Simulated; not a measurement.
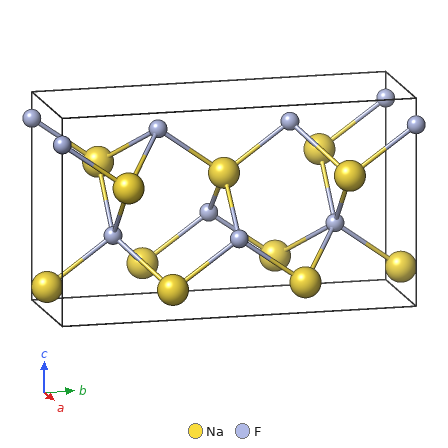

System: NaF, space group Amm2 (No. 38) (cell built by us, not taken from a database). The picture shows the conventional cell.

The given structure:
```cif
data_structure
_symmetry_space_group_name_H-M 'P 1'
_symmetry_Int_Tables_number 1
_cell_length_a 5.6341
_cell_length_b 3.2787
_cell_length_c 5.6358
_cell_angle_alpha 90.000
_cell_angle_beta 119.394
_cell_angle_gamma 90.000
_cell_volume 90.71
loop_
_atom_site_label
_atom_site_type_symbol
_atom_site_fract_x
_atom_site_fract_y
_atom_site_fract_z
_atom_site_occupancy
Na1 Na 0.54086 0.50000 0.87414 1
Na2 Na 0.83412 0.00000 0.54181 1
Na3 Na 0.20850 0.00000 0.16741 1
F1 F 0.79418 0.00000 0.12756 1
F2 F 0.12483 0.50000 0.83090 1
F3 F 0.49752 0.50000 0.45818 1
```

Computed with an electronic-structure code: optical phonons of an insulator on the approach to the zone centre along x, y and z with the field of polar modes, imaginary frequencies are negative; plane waves with PAW datasets. Level: PBE, no spin polarisation.

- wave cutoff: 420 eV
- k mesh: 6×8×6
- occupations: fixed
- pressure: 0 GPa

Predict the polar optical modes, transverse and longitudinal, for each direction of approach to the zone centre.

Along x the polar lines lie at 205.6, 215.8, 230.0, 248.2, 257.8, 289.0, 290.2, 295.4, 384.6 cm⁻¹; along y the polar lines lie at 183.0, 204.8, 220.3, 222.9, 230.9, 241.2, 251.7, 264.4, 266.1, 303.8, 386.9 cm⁻¹; along z the polar lines lie at 207.8, 215.8, 226.4, 243.4, 261.5, 278.4, 290.2, 291.6, 399.1 cm⁻¹ (lines above 2 % of the strongest).

```csv
at,frequency (cm⁻¹),dipole strength ((D/Å)²/amu)
x,95.3,0.001
x,124.6,0
x,161.3,0
x,183.2,0.111
x,205.6,0.818
x,215.8,5.01
x,220.6,0.003
x,230.0,2.04
x,240.4,0.006
x,248.2,0.968
x,257.8,0.435
x,289.0,0.466
x,290.2,1.76
x,295.4,2
x,384.6,6.34
y,95.3,0
y,124.6,0
y,161.3,0
y,183.0,0.134
y,204.8,0.812
y,220.3,0.678
y,222.9,4.25
y,230.9,1.61
y,241.2,0.16
y,251.7,1.3
y,264.4,1.24
y,266.1,0.311
y,291.3,0.107
y,303.8,2.89
y,386.9,6.46
z,95.3,0.001
z,124.6,0
z,161.3,0
z,183.7,0.049
z,207.8,0.657
z,215.8,5.01
z,220.6,0.048
z,226.4,3.47
z,240.5,0.015
z,243.4,0.525
z,261.5,0.711
z,278.4,1.12
z,290.2,1.76
z,291.6,0.196
z,399.1,6.4
```

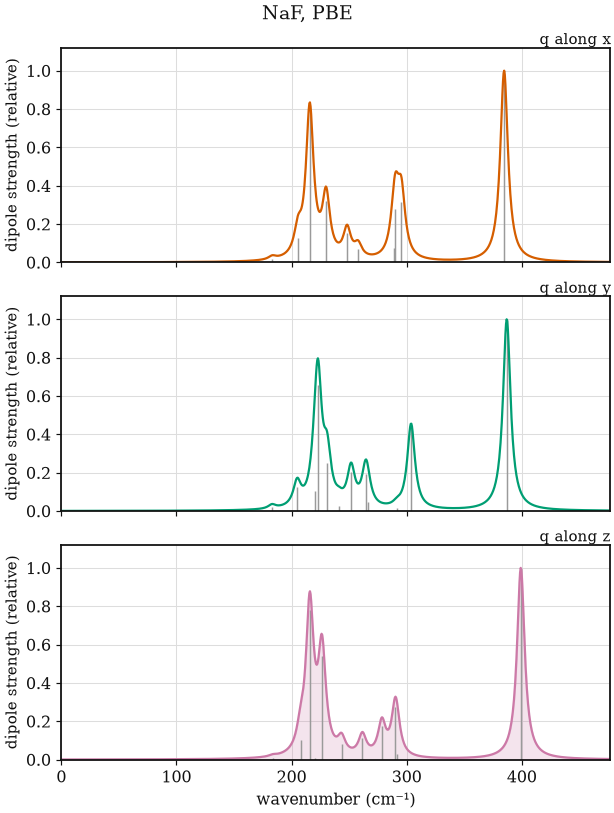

Lines are broadened by Lorentzians of 8 cm⁻¹ full width; each panel is scaled to its strongest line.

The PBE phonon run behind this took 15 min of wall time on one thread of Arm Neoverse V1, with a peak memory of 1.5 GiB. Command: `dft run input.yaml --threads 1 --pin off --max-ram 2560MiB --backend cpu --events-out ev --progress --plain --runs-dir out`. The host was shared, so the time is rough. The program was a development build.
